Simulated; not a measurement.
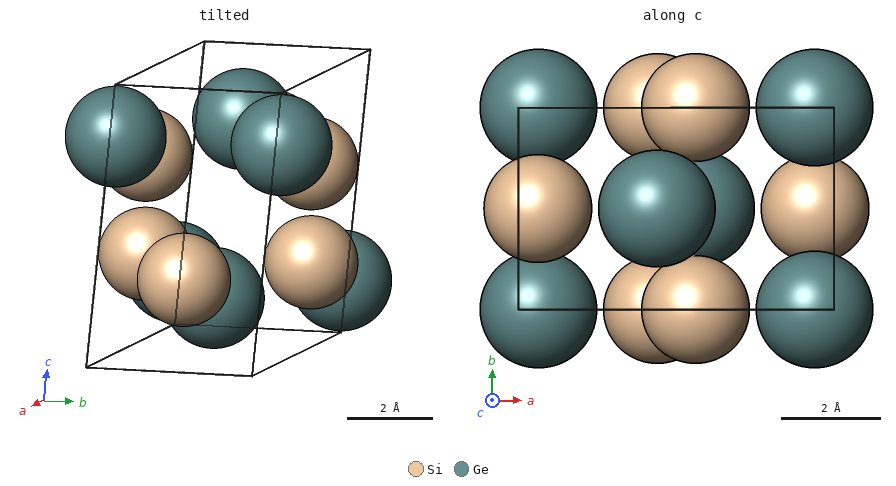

The image is a space-filling drawing of a crystal, viewed slightly off an axis and along the c axis. Atoms at the boundary of the conventional unit cell (the box) are drawn once for each face, edge or corner they touch.

SiGe, space group C2/m (No. 12), a = 6.797 Å, b = 4.103 Å, c = 6.789 Å, α = 90.00°, β = 109.49°, γ = 90.00°. Starting structure: a structure type filled with these elements by a generator (whether the compound takes this form wasn't checked). The cell was then strained or its atoms displaced on purpose. It was run through an electronic-structure code as a DFT input.

This one geometry was computed with an electronic-structure code (DFT, plane waves, PAW) at three levels of theory: PBE, HSE06 and r2SCAN. It was relaxed with r2SCAN and then strained.

Which level gives the highest pressure at this volume, and what does that say about its equilibrium volume?

Highest: PBE (-1.1 GPa), which points to the largest equilibrium volume. Lowest, with the smallest volume: HSE06 (-3.2 GPa) and r2SCAN (-3.3 GPa). Levels within 0.5 GPa of each other can't be told apart.

How does the band gap change with the level of theory?

PBE: a gap of 0.19 eV, indirect; r2SCAN: a gap of 0.44 eV, indirect; HSE06: a gap of 0.79 eV, indirect.

Collect the results in a table.

| level | cutoff (eV) | k-mesh of the run's cell | gap (eV) | pressure (GPa) |
| --- | --- | --- | --- | --- |
| PBE | 420 | 8×8×8 | 0.19 | -1.1 |
| HSE06 | 420 | 6×6×6 | 0.79 | -3.2 |
| r2SCAN | 500 | 8×8×8 | 0.44 | -3.3 |

Gaps are taken on the k-mesh or band path of each run.

Wall times with 4 atoms in the input: PBE single point, 5.2 s; r2SCAN single point, 13 s; HSE06 single point, 3.1 min. They ran on 4 threads of Arm Neoverse V1. Launch command: `dft run input.yaml --threads 4 --pin off --max-ram 3686MiB --backend cpu --events-out ev --progress --plain --runs-dir out`. The times give a sense of scale, and aren't a controlled comparison. The hosts were shared with other jobs. The program was a development build.
